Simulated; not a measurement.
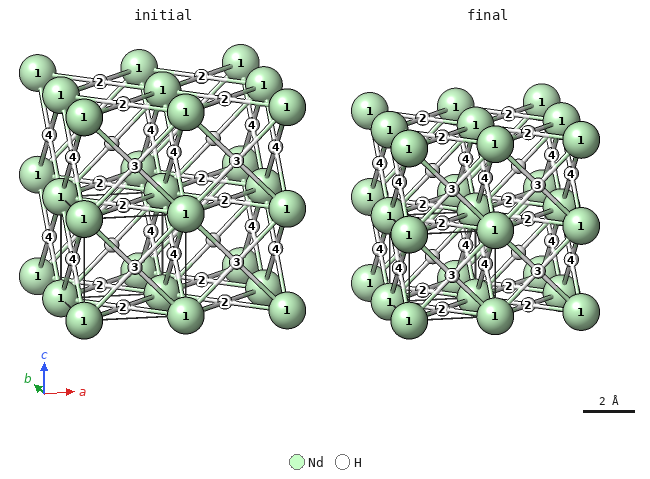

The structure of crystalline NdH3 (a generated structure, set up in Pm-3m) (coarse preliminary run) before (left) and after (right) a relaxation, at one scale.

Style: ball-and-stick. Shown: the cell of the calculation, repeated 2 × 2 × 2 with one cell outlined, slightly off an axis.

Level of theory: DFT PBE, scalar-relativistic, plane waves, PAW; 4f electrons in the core of a trivalent norm-conserving potential. Set-up: plane-wave cutoff 660 eV; k-point mesh 4 × 4 × 4; occupations gaussian; smearing width 0.1 eV; no spin polarisation; cell and atoms relaxed; force threshold 0.04 eV/Å; at most 70 steps.

Q: Describe what moved and what it gained.

A: Over 4 accepted moves (5 points after the start) the energy falls by 1.820 eV per cell of the calculation. All forces vanish by symmetry, so only the cell relaxes. The pressure goes from −14.84 to 0.05 GPa. At 1 point the geometry stayed and the basis and grid were re-selected for the new cell (energy shift of 0.7 meV per cell of the calculation at most each time). No atom moves by more than 0.005 Å relative to the cell. The drawn cell changes as follows: a = b = c 4.095 → 3.469 Å (−15.3 %); the volume changes by −39.2 %. Near-neighbour distances that change, for instance: Nd1–Nd1 4.095 → 3.469 Å, Nd1–H2 2.895 → 2.453 Å. The space group stays Pm-3m (No. 221).

The PBE cell relaxation behind this (4 atoms in its input) took 13 s on one thread of Intel Xeon at 2.5 GHz (Skylake/Cascade Lake), with a peak memory of 0.32 GiB. The command was `dft run input.yaml --threads 1 --pin off --max-ram 2560MiB --backend cpu --events-out ev --progress --plain --runs-dir out`. The host was shared with other jobs. The program was a development build.
